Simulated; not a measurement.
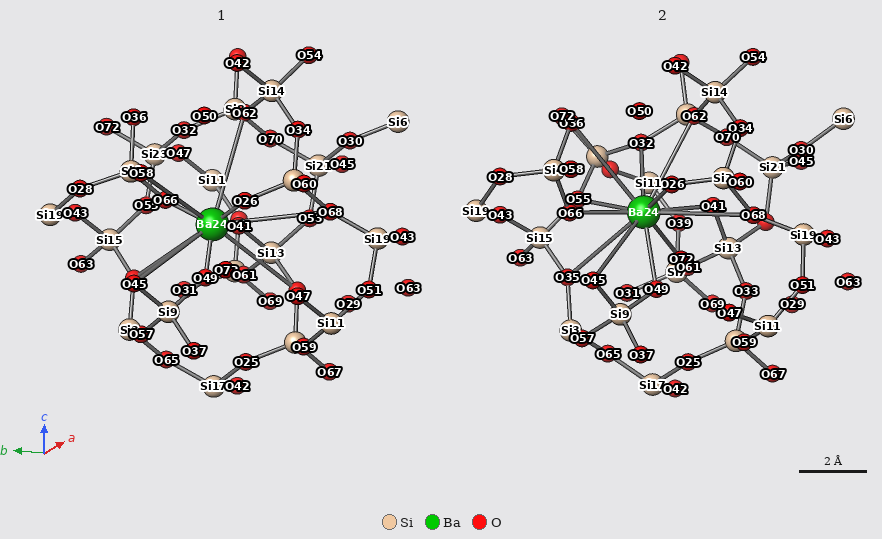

Two geometries of a defect cell of composition Si23BaO48 (cell charge −1), drawn at one scale. One is the start of a relaxation, the other its converged end. A ball-and-stick model of the atoms within 5.8 Å of the atom that moves most (axes of the cell of the calculation (origin shifted)), seen from a free direction.

All numbers below come from DFT, PBEsol, PAW, plane waves. (plane-wave cutoff 420 eV; k-point mesh 1 × 1 × 1; mesh shifted by (0.25, 0.25, 0.25); collinear spin; atoms relaxed in a fixed cell; force threshold 0.03 eV/Å; at most 80 steps)

> Which geometry has the lower energy?

Structure 2 is the relaxed one. The energy falls by 27.409 eV per cell of the calculation in 16 geometry steps. Largest force component: 25 eV/Å at the start, 0.015 eV/Å at the end. The atom that moves furthest is an O atom (1.21 Å along [2 −1 1]). By element the largest moves are O 1.21 Å, Ba 0.88 Å, Si 0.55 Å. The cell stays as it was. Some distances before and after: Ba–O 4.208 → 3.115 Å, Ba–O 4.193 → 3.121 Å, Ba–O 1.628 → 2.430 Å, Ba–O 1.660 → 2.429 Å. New near contacts form, among them: Ba–O (4.19 → 3.12 Å), Ba–O (4.21 → 3.11 Å). Among the angles between lasting bonds that change: O–Ba–O 111.5° → 169.8°, Si–O–Ba 147.0° → 115.7°, Si–O–Ba 146.6° → 120.0°.

Limits of the set-up: the cell is charged, on a uniform background, and energies carry no finite-size correction.

Run time: the run behind this (72 atoms in its input, 2 SCF iterations) took 13 s of wall time on one NVIDIA GB200 GPU, with 8 threads of Arm Neoverse V2. The command was `dft run in.yaml --threads 8 --pin off --max-ram 118750MiB --runs-dir r --events-out ev --progress --plain --backend cuda --devices 0, --max-vram 170GiB`. The host was shared, and the program was a development build.
